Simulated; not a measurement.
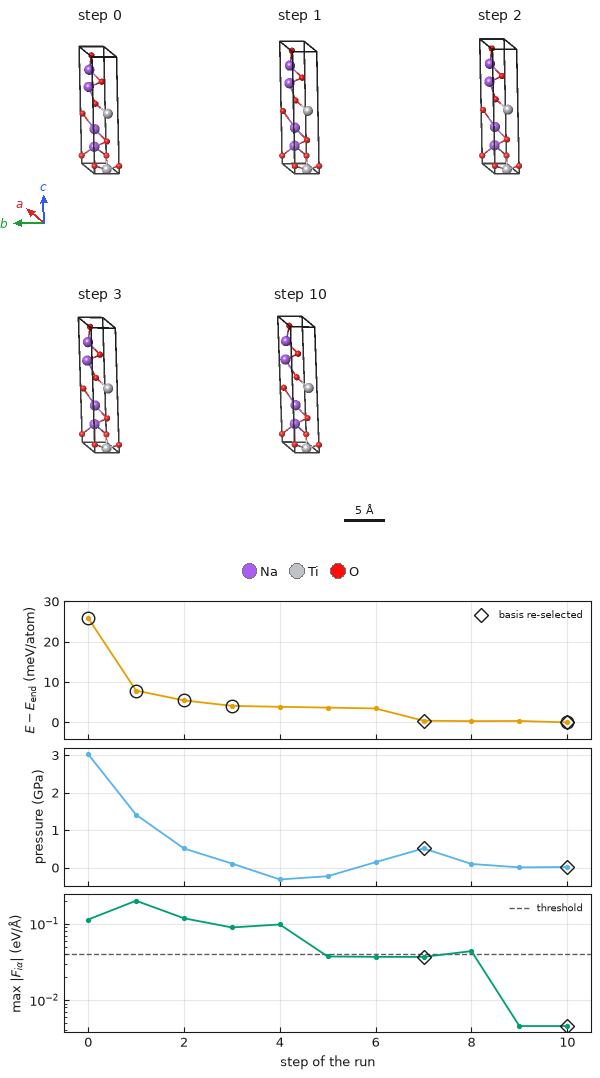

Frames of a relaxation of solid Na2TiO3 (a generated structure, set up in P1) (coarse preliminary run), marked on the history of the run. A ball-and-stick model of the cell of the calculation, seen from a free direction.

Level of theory: DFT PBE, scalar-relativistic, plane waves, PAW.

Input file:
```yaml
crystal:
  lattice:
    - [3.1202595065, 0.0, 0.0]
    - [1.5421805525, 2.7143064742, 0.0]
    - [0.6492176772, 0.3139408576, 16.7586845308]
  atoms:
    - { symbol: Na, position: [0.6188117465, 0.6409899986, 0.3273607934] }
    - { symbol: Na, position: [0.7766491857, 0.7205303959, 0.8210926294] }
    - { symbol: Na, position: [0.644091054, 0.6578054735, 0.1745373035] }
    - { symbol: Na, position: [0.8056702469, 0.7449966922, 0.6716322597] }
    - { symbol: Ti, position: [0.2476375749, 0.2793264244, 0.492194887] }
    - { symbol: Ti, position: [0.3331082229, 0.3331825674, 0.0095467283] }
    - { symbol: O, position: [0.9251700208, 0.9605139872, 0.4340622925] }
    - { symbol: O, position: [0.9905537208, 0.9983045548, 0.067952846] }
    - { symbol: O, position: [0.2968269677, 0.3144652118, 0.2509642072] }
    - { symbol: O, position: [0.4540573226, 0.394982046, 0.7474289223] }
    - { symbol: O, position: [0.5692055223, 0.6112921821, 0.5491291787] }
    - { symbol: O, position: [0.6715517481, 0.6769437993, 0.9540979519] }
basis:
  ecutwfc: 420
kpoints:
  mp_grid: { grid: [6, 6, 1] }
hamiltonian:
  xc: pbe
scf:
  occupations: { method: gaussian, width: 0.1 }
  lower_state_search: "off"
output:
  forces: true
  stress: true
  eigenvalues: true
relax:
  adjacent_minimum: "off"
  f_tol: 0.04
  max_steps: 70
  cell: { stress_tol: 0.4 }
```

Launched with:
```bash
dft run input.yaml --threads 1 --pin off --max-ram 2560MiB --backend cpu --events-out ev --progress --plain --runs-dir out
```

> Describe the path.

After 8 accepted moves (10 points after the start) the energy has fallen by 25.9 meV per atom. Largest force component: 0.11 eV/Å at the start, 0.0046 eV/Å at the end. Pressure: 3.03 GPa at the start and 0.02 GPa at the end. The SCF was repeated twice at an unchanged geometry on a basis and grid sized afresh for the cell, which shifted the energy by 3.0 meV per atom at most. The atom that moves furthest relative to the cell is Na4 (0.33 Å roughly along [1 2 0]). Largest moves by element: Na 0.33 Å, O 0.32 Å, Ti 0.24 Å. Cell: a 3.120 → 3.073 Å (−1.5 %), b 3.122 → 3.075 Å (−1.5 %), c 16.774 → 18.004 Å (+7.3 %), α 88.0° → 86.4°, β 87.8° → 86.4°, γ 60.4° → 60.1°. Volume +3.6 %. Some distances before and after: Na4–O11 3.136 → 2.755 Å, Na4–O11 (another image) 2.329 → 2.684 Å, Na4–O11 (another image) 2.962 → 2.716 Å, Na2–Na4 2.505 → 2.689 Å. Among the angles between lasting bonds that change: Na4–O11–Ti5 145.5° → 160.2°, O10–Na4–O11 96.7° → 87.8°, Na4–O11–Ti5 105.3° → 96.8°. The space group stays P1 (No. 1). Cost: 3 min on 1 thread of Arm Neoverse V1, on a shared host, peak memory 0.45 GiB. Energy changes below include the shifts from bases selected anew. From step 0 to 1: Na4 moves most (0.06 Å), volume +2.3 %, energy −18.0 meV per atom. From step 1 to 2: O7 moves most (0.02 Å), volume +1.1 %, energy −2.4 meV per atom. From step 2 to 3: Na4 moves most (0.20 Å), volume −0.4 %, energy −1.4 meV per atom. From step 3 to 10: Na and O atoms move most (0.19 Å), volume +0.6 %, energy −4.1 meV per atom.

```
step  E − E(0), meV/atom  largest force component, eV/Å  pressure, GPa  volume, Å³/atom                      note
   0                0.00                         0.1136           3.03           11.828                          
   1              -18.01                         0.2004           1.41           12.094                          
   2              -20.45                         0.1181           0.51           12.224                          
   3              -21.81                         0.0895           0.11           12.180                          
   4              -22.04                         0.0980          -0.31           12.176                          
   5              -22.24                         0.0373          -0.23           12.186                          
   6              -22.46                         0.0369           0.15           12.154                          
   7              -25.49                         0.0368           0.51           12.154  same geometry, new basis
   8              -25.59                         0.0438           0.10           12.223                          
   9              -25.55                         0.0046           0.01           12.253                          
  10              -25.91                         0.0046           0.02           12.253  same geometry, new basis
```
